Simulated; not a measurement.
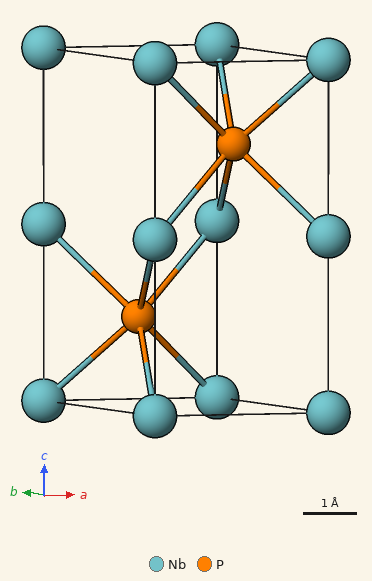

Phonons of solid NbP (a generated structure), space group P6₃/mmc (No. 194), at the zone centre. The picture is a ball-and-stick view of the cell of the calculation, seen from a free direction.

Method: DFT PBE, scalar-relativistic, plane waves, PAW.

The input:
```yaml
crystal:
  lattice:
    - [3.320291789, -2.9e-08, 0.0]
    - [-1.6601458694, 2.8754570517, 0.0]
    - [0.0, 0.0, 6.7106096299]
  atoms:
    - { symbol: Nb, position: [0.0, 0.0, 0.0] }
    - { symbol: Nb, position: [0.0, 0.0, 0.5] }
    - { symbol: P, position: [0.3333333333, 0.6666666667, 0.25] }
    - { symbol: P, position: [0.6666666667, 0.3333333333, 0.75] }
basis:
  ecutwfc: 420
kpoints:
  mp_grid: { grid: [18, 18, 8] }
hamiltonian:
  xc: pbe
scf:
  occupations: { method: fermi_dirac, width: 0.15 }
output:
  eigenvalues: true
phonons:
  method: dfpt
  eigenvectors: true
```

Launched with:
```bash
dft run input.yaml --threads 1 --pin off --max-ram 3072MiB --backend cpu --events-out ev --progress --plain --runs-dir out
```

The frequencies depend somewhat on the k-mesh and the smearing.

### List the optical modes.

The calculation's cell holds 4 atoms, so there are 9 optical modes, in 6 levels. The optical modes span E₂u + B₂u + E₁u + E₂g + A₂u + B₁g. No level is unstable.

```
level  symmetry  frequency (cm⁻¹)         activity
    1       E₂u               193           silent
    2       B₂u               247           silent
    3       E₁u               293  infrared-active
    4       E₂g               300     Raman-active
    5       A₂u               319  infrared-active
    6       B₁g               404           silent
```

The crystal is a metal, so free carriers screen the infrared response.

The displacement patterns (one member of each degenerate set):

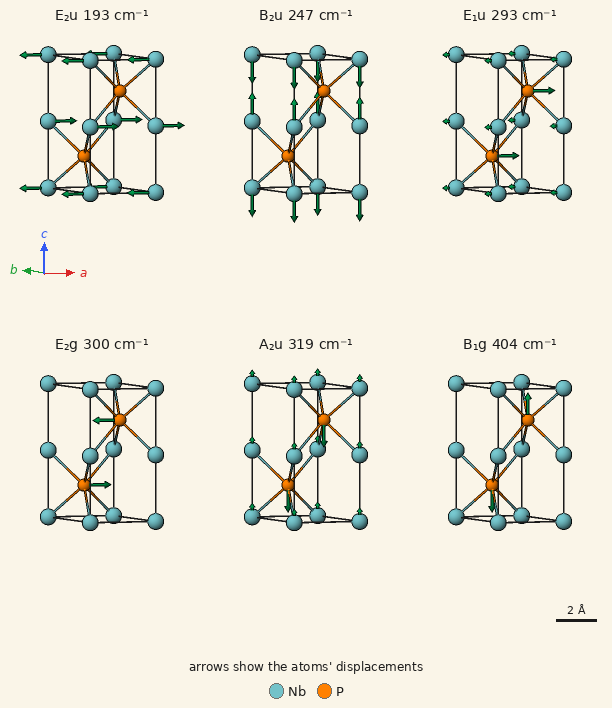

The PBE phonon run behind this took 13 min on one thread of Arm Neoverse V1, with a peak memory of 2.5 GiB. The host was shared, and the program was a development build.
